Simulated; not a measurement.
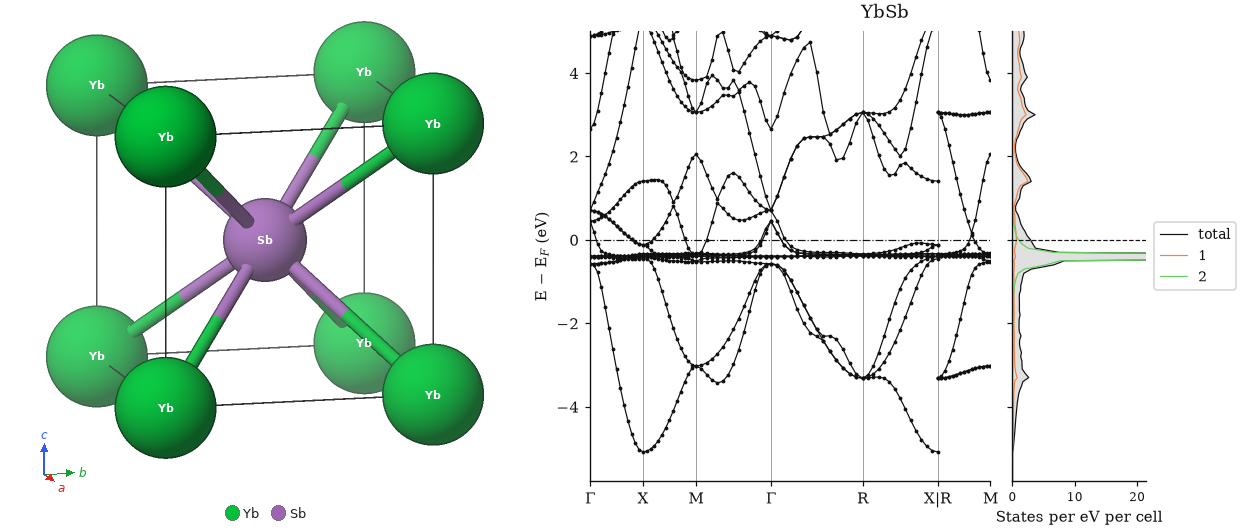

Band structure and density of states, beside the structure. Energies are counted from the Fermi level. The partial curves are projected on Löwdin-orthogonalised atomic shells.

Calculation on YbSb, space group Pm-3m, 2 atoms in the cell, CsCl type.

Method: DFT PBE, scalar-relativistic, plane waves, PAW, spin-polarised, 10×10×10 k mesh, 420 eV cutoff, Gaussian smearing of 0.05 eV.

> The numbered curves are projections. Which is which? The candidates: Yb 4f, Yb 5d.

1 is Yb 5d; 2 is Yb 4f.

> Is there a gap at the Fermi level?

A metal: 3 bands cross the Fermi level along this path.

The structure was built from a prototype or by substitution, so it need not be a known phase. Some starting moments didn't survive the run. Spin-orbit coupling is left out, which matters for Yb.

Cost: the run behind this (2 atoms in its input, 2 SCF iterations) needed 12 s of wall time on 2 threads of Intel Xeon 6975P-C (Granite Rapids), with a peak memory of 0.55 GiB. The host was shared, and the program was a development build.
